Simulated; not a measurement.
MgO5

Input file:

```
crystal:
  lattice:
    - [0.0, 3.7414476934, 3.7414476934]
    - [3.7414476934, 0.0, 3.7414476934]
    - [3.7414476934, 3.7414476934, 0.0]
  atoms:
    - { symbol: Mg, position: [0.0, 0.0, 0.0] }
    - { symbol: O, position: [0.8471026909, 0.4586919272, 0.8471026909], spin: 1.46 }
    - { symbol: O, position: [0.8471026909, 0.8471026909, 0.8471026909], spin: 1.46 }
    - { symbol: O, position: [0.4586919272, 0.8471026909, 0.8471026909], spin: 1.46 }
    - { symbol: O, position: [0.8471026909, 0.8471026909, 0.4586919272], spin: 1.46 }
    - { symbol: O, position: [0.5, 0.5, 0.5], spin: 2.09 }
basis:
  ecutwfc: 420
kpoints:
  mp_grid: { grid: [10, 10, 10] }
  band_path:
    path:
      - [[0.0, 0.0, 0.0], [-0.5, -0.5, 0.0], [-0.375, -0.375, 0.25]]
      - [[-0.375, 0.0, 0.375], [0.0, 0.0, 0.0], [0.0, 0.0, 0.5], [-0.5, -0.25, 0.25], [-0.5, -0.5, 0.0]]
    npoints: 14
hamiltonian:
  xc: pbe
scf:
  occupations: { method: gaussian, width: 0.1 }
  n_extra_bands: 15
output:
  forces: true
  stress: true
  eigenvalues: true
  populations: true
  dos: { projected: true, de: 0.02, nscf_kmesh: { grid: [12, 12, 12] } }
  bader: true
  write_density: true
  write_potential: true
  elf: true
  volumetric_format: npy
magnetization:
  spin_polarized: true
checkpoint:
  read: start.run
  write: ck
  compress: false
  write_wavefunctions: false
  write_every: 100000
```

Command:

```sh
dft run input.yaml --threads 1 --pin off --max-ram 2560MiB --backend cpu --events-out ev --progress --plain --runs-dir out
```

Below, planes, directions and counts refer to the conventional cell (a = 7.48 Å, b = 7.48 Å, c = 7.48 Å, α = 90.00°, β = 90.00°, γ = 90.00°).

Space group F-43m; a structure generated by program, which may or may not match a known phase; spin-polarised.

Method: DFT PBE, scalar-relativistic, plane waves, PAW.

In a PAW calculation such maps are meaningful between the atoms, not at the nuclei.

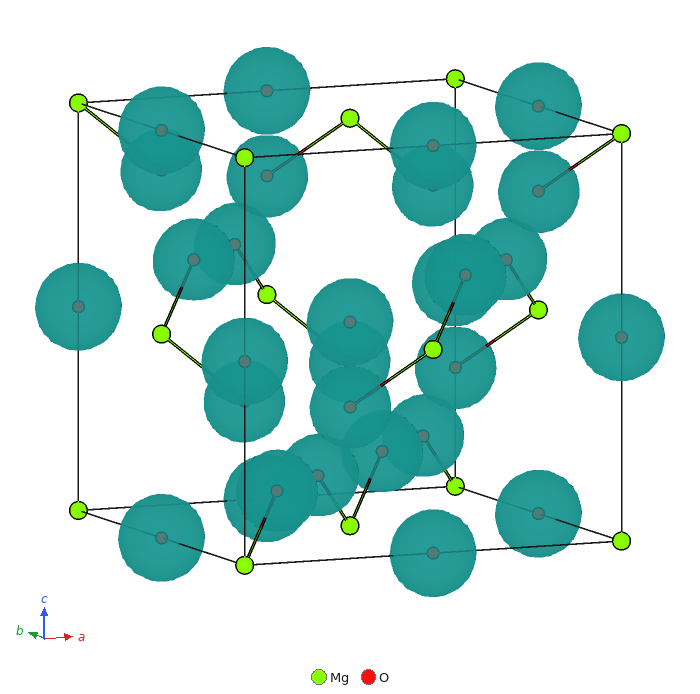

Figure 1. Isosurface of the spin density (up minus down) at +0.2 e/Å³ (teal), seen slightly off an axis. Sticks mark near contacts.

Describe the spin distribution.

Answer. The largest spin moments sit on O: +1.9 μB (×4) and +1.3 μB (×16) in one cell of 24 atoms: parallel main moments (a ferromagnetic arrangement) in this solution. The cell of the calculation (6 atoms) carries 8.0 μB of net spin moment.

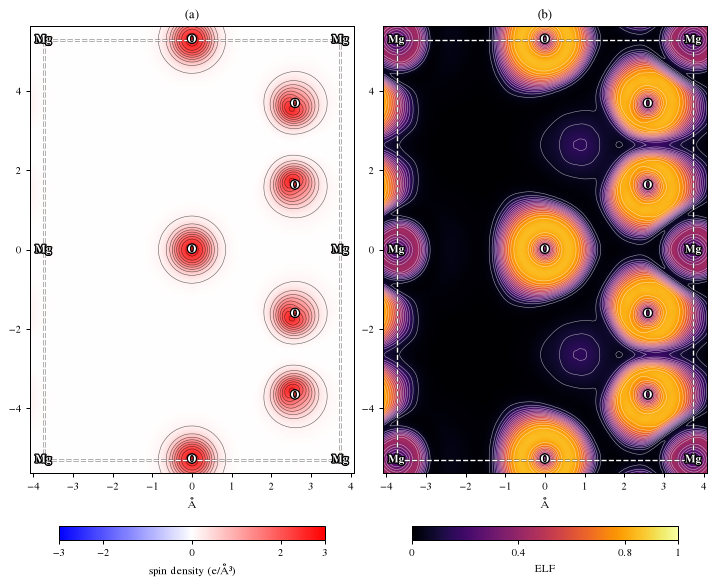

Figure 2. (a) spin density (up minus down); (b) ELF on the (101) plane of the conventional cell.

Describe what can be read from this map.

Answer. The plane passes through Mg and O nuclei.
Mg–O (1.98 Å): the ELF peaks at about 0.85 in the valence shell of O, 0.7 Å from its nucleus, and is about 0.30 at the midpoint.

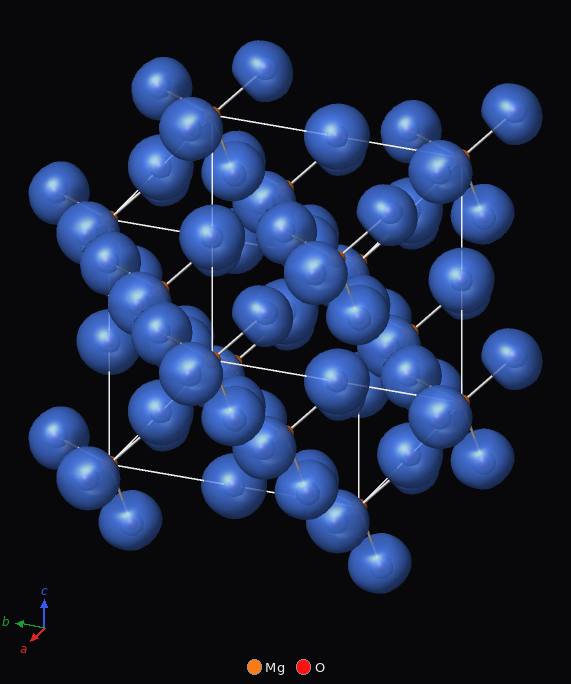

Figure 3. Isosurface of the electron localisation function at 0.7 (blue), seen at an oblique angle. Only the valence region is drawn (cores and ρ < 0.01 e/Å³ removed). Sticks mark near contacts.

What do the ELF domains correspond to?

Answer. At this value the surface marks out 20 regions wrapped around O (the valence shell of each), counted in one cell of 24 atoms. Any copies at cell faces, edges or corners count once.

Does the calculation make it a metal, or give it a gap?

Answer. It is gapless in this calculation (a metal or semimetal).

How much charge does the calculation move between the atoms?

Answer. Electrons move from Mg towards O. Bader charges: Mg +1.73 and O −0.41 to −0.07 e.

The run behind this (6 atoms in its input, 2 SCF iterations) took 1.9 min (wall time) on one thread of Arm Neoverse V2, with a peak memory of 0.52 GiB. The host was shared, so the time is rough. The program was a development build.
